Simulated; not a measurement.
Input

```
crystal:
  lattice:
    - [2.916784346, 0.0, 0.0]
    - [-1.458392173, 2.526009341, 0.0]
    - [0.0, 0.0, 6.3213350143]
  atoms:
    - { symbol: Cd, position: [0.0, 0.0, 0.5] }
    - { symbol: Se, position: [0.0, 0.0, 0.0] }
basis:
  ecutwfc: 420
kpoints:
  mp_grid: { grid: [24, 24, 10] }
hamiltonian:
  xc: pbe
scf:
  occupations: { method: gaussian, width: 0.1 }
output:
  forces: true
  stress: true
  eigenvalues: true
  write_density: true
  write_potential: true
  elf: true
  volumetric_format: npy
relax:
  adjacent_minimum: "off"
  f_tol: 0.01
  max_steps: 80
  cell: { stress_tol: 0.05 }
```

Launched as:

```sh
dft run input.yaml --threads 1 --pin off --max-ram 2048MiB --backend cpu --events-out ev --progress --plain --runs-dir out
```

Below, planes, directions and counts refer to the conventional cell (a = 2.95 Å, b = 2.95 Å, c = 6.15 Å, α = 90.00°, β = 90.00°, γ = 120.00°).

The fields are those of the relaxed geometry.

Space group P6/mmm; a structure generated by program, which may or may not match a known phase.

Level of theory: DFT PBE, scalar-relativistic, plane waves, PAW.

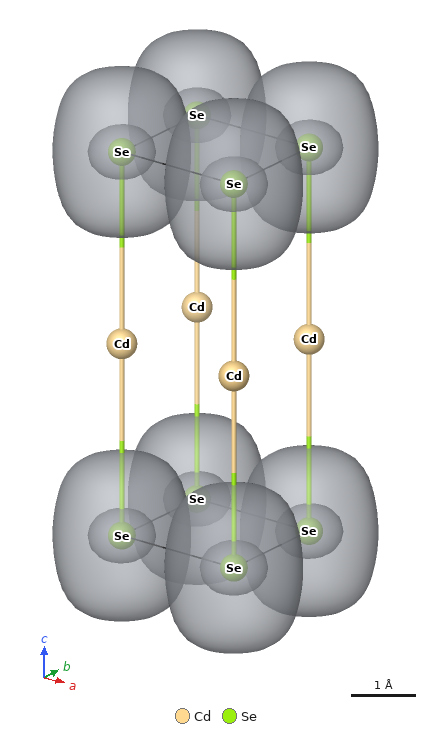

CdSe. Isosurface of the ELF at 0.6 (grey), seen slightly off an axis. Only the valence region is drawn (cores and ρ < 0.01 e/Å³ removed). Sticks mark near contacts.

In a PAW calculation such maps are meaningful between the atoms, not at the nuclei.

**Identify the bonds, lone pairs and shells in this picture.**

The surface consists of one region wrapped around Se (its valence shell), counted in one cell of 2 atoms. Regions shared between cells count once.

Values along some short contacts:
Cd–Se (3.08 Å): the ELF is about 0.25 at the midpoint and 0.15 at its lowest between the atoms.

**Metal or insulator at this level of theory?**

It is gapless in this calculation (a metal or semimetal).

The PBE cell relaxation behind this (2 atoms in its input) took 2 min on one thread of Arm Neoverse V1, with a peak memory of 0.58 GiB. The host was shared, so the time is rough. The program was a development build.
